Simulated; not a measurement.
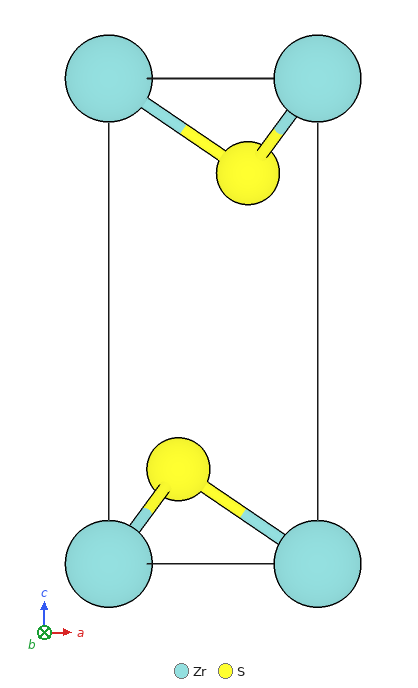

The crystal in a ball-and-stick representation, seen along the b axis. The wireframe shows the conventional unit cell.

Unit-cell dimensions: a = 3.687 Å, b = 3.687 Å, c = 7.425 Å, α = 90.00°, β = 90.00°, γ = 120.00°.

The composition is ZrS₂.

**What lies around S?**

Three Zr in a trigonal pyramidal arrangement at about 2.6 Å.

**What is the topology of the bonding, in broad terms?**

The contacts within bonding distance build ZrS2 layers parallel to (001).

Provenance: a structure type known for this compound. It was relaxed at fixed volume with the program, DFT PBE, scalar-relativistic, plane waves, PAW.

Run time: a run of the PBE fixed-volume relaxation behind this (3 atoms in its input) took 15 s (wall time) on 2 threads of Arm Neoverse V2, with a peak memory of 0.41 GiB. The host was shared, and the program was a development build.
